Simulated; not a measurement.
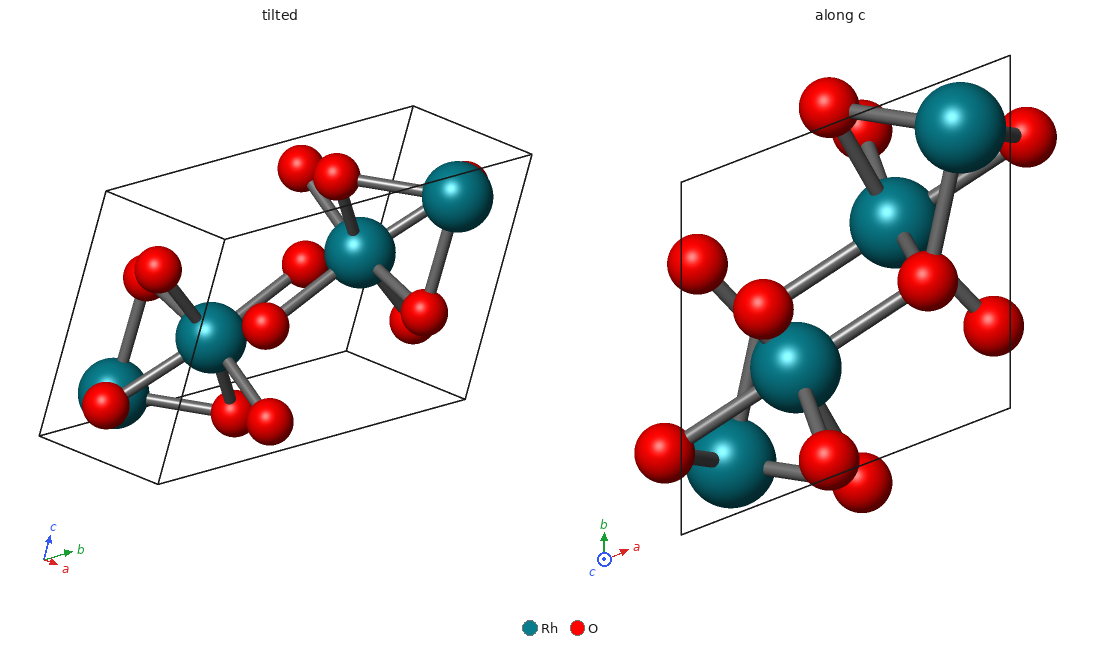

This ball-and-stick model is shown slightly off an axis and along the c axis. The wireframe shows the simulation cell.

The calculation's input:
```yaml
crystal:
  lattice:
    - [2.5694516716, 1.4834736142, 4.6261042651]
    - [-2.5694516716, 1.4834736142, 4.6261042651]
    - [0.0, -2.9669472285, 4.6261042651]
  atoms:
    - { symbol: Rh, position: [0.8490209546, 0.8490209546, 0.8490209546] }
    - { symbol: Rh, position: [0.3490209546, 0.3490209546, 0.3490209546] }
    - { symbol: Rh, position: [0.1509790454, 0.1509790454, 0.1509790454] }
    - { symbol: Rh, position: [0.6509790454, 0.6509790454, 0.6509790454] }
    - { symbol: O, position: [0.4501479931, 0.0498520069, 0.75] }
    - { symbol: O, position: [0.0498520069, 0.75, 0.4501479931] }
    - { symbol: O, position: [0.5498520069, 0.9501479931, 0.25] }
    - { symbol: O, position: [0.25, 0.5498520069, 0.9501479931] }
    - { symbol: O, position: [0.9501479931, 0.25, 0.5498520069] }
    - { symbol: O, position: [0.75, 0.4501479931, 0.0498520069] }
kpoints:
  mp_grid: { grid: [6, 6, 6] }
  band_path:
    path:
      - [0.0, 0.0, 0.0]
      - [0.5, 0.5, 0.5]
      - [0.7647785821, 0.2352214179, 0.5]
      - [0.5, -0.2352214179, 0.2352214179]
      - [0.5, 0.0, 0.0]
      - [0.367610709, -0.367610709, 0.0]
      - [0.632389291, 0.0, 0.367610709]
      - [0.5, 0.0, 0.5]
      - [0.0, 0.5, 0.5]
      - [0.1, 0.0, 0.1]
    npoints: 1
hamiltonian:
  xc: pbe
scf:
  occupations: { method: fermi_dirac, width: 0.02 }
  n_extra_bands: 12
magnetization:
  noncollinear: true
  spin_orbit: true
output:
  forces: true
  stress: true
  eigenvalues: true
  write_density: true
  write_potential: true
  elf: true
  volumetric_format: npy
```

Electronic-structure method: DFT, PBE with spin-orbit coupling, plane waves, PAW. Parameters: wavefunction cutoff 420 eV, k-points on a 6×6×6 grid, Fermi-Dirac smearing of 0.02 eV, no moments seeded, so the run stays non-magnetic, spinor wavefunctions.

> Classify it as metallic or gapped, with the value.

A semiconductor at this level, with a gap of 0.62 eV, indirect; the smallest direct gap is 0.86 eV.

> Under what pressure is the structure?

The computed pressure is 6.3 GPa (compressed: it would expand).

It goes back to a structure type filled with these elements by a generator (whether the compound takes this form wasn't checked). Earlier steps of the study may have refined or changed the cell and positions. It went into a calculation with the program.

At this level of theory the cell isn't at rest (compressed, at 6 GPa), so its distances can differ from those at equilibrium, the more so the softer the solid.

Run time: the run behind this (10 atoms in its input) needed 5.8 s of wall time on one NVIDIA H100 GPU, with 2 threads of AMD EPYC 7R13 (Zen 3). The host was shared, so the time is rough. The program was a development build.
